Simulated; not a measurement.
# Calculations on HCl

**1. Relaxation**

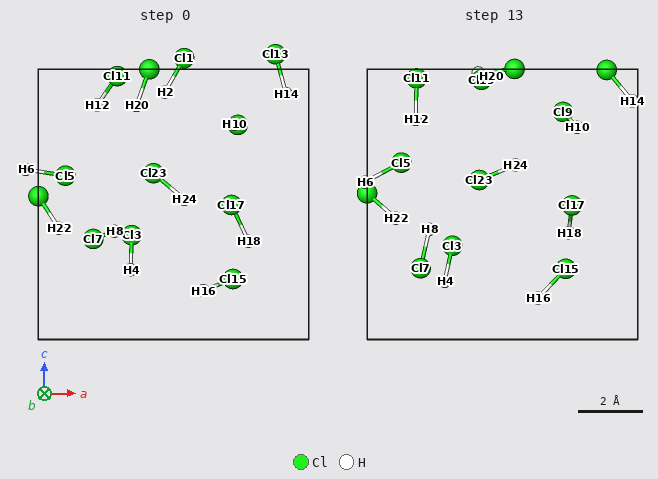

The structure of an amorphous cell of composition HCl before (left) and after (right) a relaxation, at one scale.

Style: ball-and-stick. Shown: the cell of the calculation, along the b axis.

The cell holds 12 HCl. The run prepares the start of a later molecular dynamics calculation, from a guessed geometry.

All numbers below come from DFT PBE-D3(BJ), scalar-relativistic, plane waves, PAW. Set-up: plane-wave cutoff 420 eV; k-point mesh 1 × 1 × 1; occupations fermi dirac; smearing width 0.02 eV; no spin polarisation; atoms relaxed in a fixed cell; force threshold 0.3 eV/Å; at most 15 steps.

> Describe what moved and what it gained.

An H atom moves most: 1.34 Å roughly along [2 −1 2]. By element the largest moves are H 1.34 Å, Cl 1.21 Å. The cell stays as it was. Near-neighbour distances that change, for instance: Cl–H 1.280 → 1.325 Å, Cl–H 1.280 → 1.302 Å. After 12 accepted moves (13 points after the start) the energy has fallen by 92.6 meV per atom. Largest force component: 0.72 eV/Å at the start, 0.27 eV/Å at the end. 1 step only repeated the SCF at the same geometry.

Limits of the set-up: the periodic images lie only 8.5 Å apart, so the values are limited by the cell's size.

**2. Dynamics**

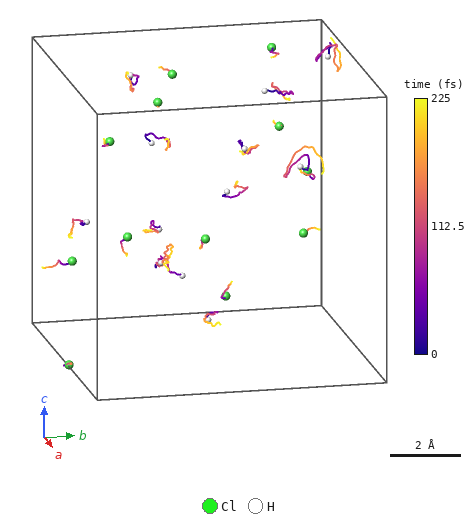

A Born-Oppenheimer molecular dynamics run of a periodic cell with 12 HCl at 1.187 g/cm³, 225 fs long. Lines trace each atom's path, coloured by time; spheres stand at the starting positions. Seen slightly off an axis in the simulation cell.

All numbers below come from DFT PBE-D3(BJ), scalar-relativistic, plane waves, PAW. Run with plane-wave cutoff 420 eV; k-point mesh 1 × 1 × 1; Fermi-Dirac smearing 0.02 eV; Langevin thermostat (NVT); set temperature 250 K; time step 0.75 fs; H given the mass 2.014 u; friction 0.02 per fs.

Q: What do the traces tell about the motion?

A: In the second half of the run the atoms are, in the root-mean-square, this far from where they began (common drift taken out): H 0.57 Å, Cl 0.34 Å. The heavy atoms stay within a fraction of a molecule's size of their starting places; so short a run doesn't tell a liquid from a solid. Over the second half the temperature averages 261 K (spread ±29 K). The potential energy still changes at the end, so equilibrium isn't shown. The potential energy in the second half lies on average 23.5 meV per atom above the first frame.

Limits of the set-up: masses were changed (H 2.014 u), which shifts the vibrations; the periodic images lie only 8.5 Å apart, so the values are limited by the cell's size.

**3. Dynamics**

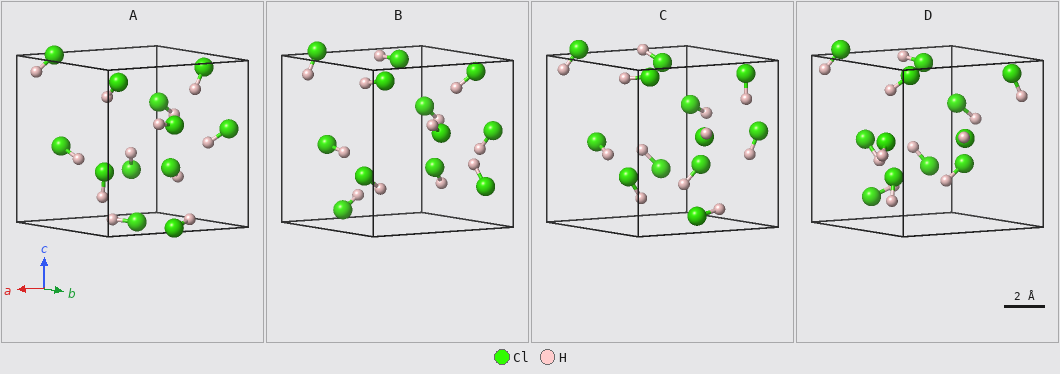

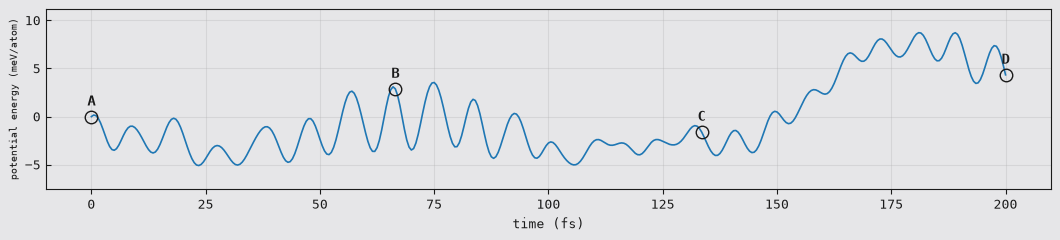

First-principles dynamics of a periodic cell with 12 HCl at 1.187 g/cm³, 200 fs long. It starts from the last geometry of an earlier run, with fresh velocities. Frames (A at 0 fs, B at 66 fs, C at 134 fs, D at 200 fs) and the history of the run. Style: ball-and-stick. Shown: the simulation cell, from a free direction. Atoms that leave the cell re-enter on the other side.

Theory: DFT PBE-D3(BJ), scalar-relativistic, plane waves, PAW. Run with plane-wave cutoff 420 eV; k-point mesh 1 × 1 × 1; Fermi-Dirac smearing 0.02 eV; constant energy (NVE); velocities drawn for 250 K; time step 0.5 fs; H given the mass 2.014 u.

What happens in this trajectory?

Over the second half the temperature averages 240 K (spread ±36 K). The potential energy still changes at the end, so equilibrium isn't shown. The potential energy in the second half lies on average 1.2 meV per atom above the first frame. In the second half of the run the atoms are, in the root-mean-square, this far from where they began (common drift taken out): H 0.96 Å, Cl 0.56 Å. The heavy atoms stay within a fraction of a molecule's size of their starting places, while the hydrogen atoms travel further, as molecules turn; so short a run doesn't tell a liquid from a solid.

Limits of the set-up: masses were changed (H 2.014 u), which shifts the vibrations; the periodic images lie only 8.5 Å apart, so the values are limited by the cell's size.

Cost: 7.6 min on 1 thread of AMD EPYC 9R14 (Zen 4), on a shared host, peak memory 0.58 GiB.
